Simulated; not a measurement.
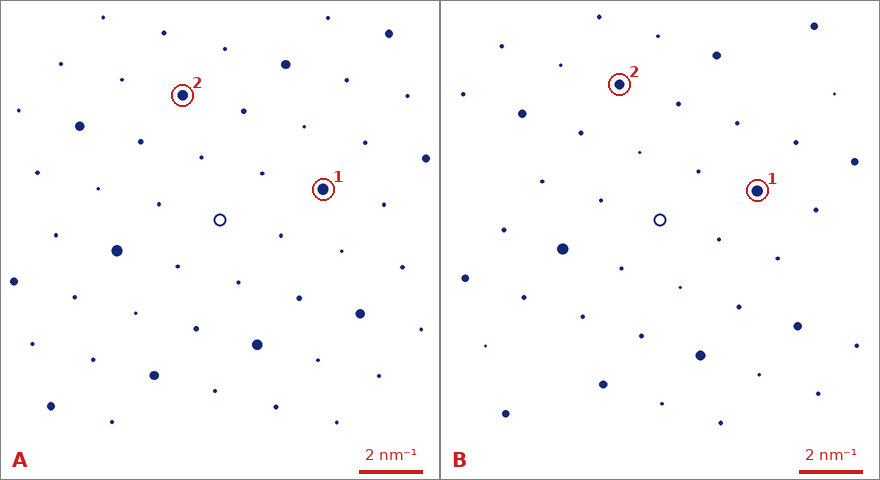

Kinematic electron diffraction patterns (120 kV, B = 0.5 Å², same scale) along [010] of the run's own cell, for the start and the end of one relaxation of Rb3VO4 with DFT, PAW plane waves, pbesol. k mesh 6×6×6. The start is a generated model structure, and the relaxation ends in the nearest stationary point of its symmetry, not necessarily the ground state. Spot 1 is -2 0 1 and spot 2 is 0 0 2 in both.

Start structure:

```yaml
crystal:
  lattice:
    - [-3.10679, 3.10679, 4.24892]
    - [3.10679, -3.10679, 4.24892]
    - [3.10679, 3.10679, -4.24892]
  atoms:
    - { symbol: V, position: [0.00000, 0.00000, 0.00000] }
    - { symbol: Rb, position: [0.75000, 0.25000, 0.50000] }
    - { symbol: Rb, position: [0.25000, 0.75000, 0.50000] }
    - { symbol: O, position: [0.26530, 0.26530, 0.34060] }
    - { symbol: O, position: [0.73470, 0.07530, 0.00000] }
    - { symbol: O, position: [0.92470, 0.92470, 0.65940] }
    - { symbol: O, position: [0.07530, 0.73470, 0.00000] }
    - { symbol: Rb, position: [0.50000, 0.50000, 0.00000] }
```

Q: Which pattern belongs to the start structure, and which to the relaxed one?

A: B is the start: its cell gives d(1) = 3.054 Å, d(2) = 2.197 Å and an angle of 90.0°. A is the relaxed structure, with d(1) = 2.885 Å (-5.6 %), d(2) = 2.387 Å (+8.6 %) and 90.0°.

Q: Summarise the relaxation behind the change.

A: The volume changed by +0.6 % to 20.62 Å³ an atom; with the mean shift removed, the atoms moved by up to 0.37 Å relative to the cell; the space group stayed I-42m (No. 121); the free energy fell by 56 meV an atom. Relaxed cell: a = 5.991 Å, b = 5.991 Å, c = 5.991 Å, α = 111.42°, β = 111.42°, γ = 105.65°.

The run behind this (8 atoms in its input) took 3.9 min on 2 threads of Arm Neoverse V1. Command: `dft run input.yaml --threads 2 --pin off --max-ram 3584MiB --backend cpu --events-out ev --progress --plain --runs-dir out`. The host was shared, so the time is rough. The program was a development build.
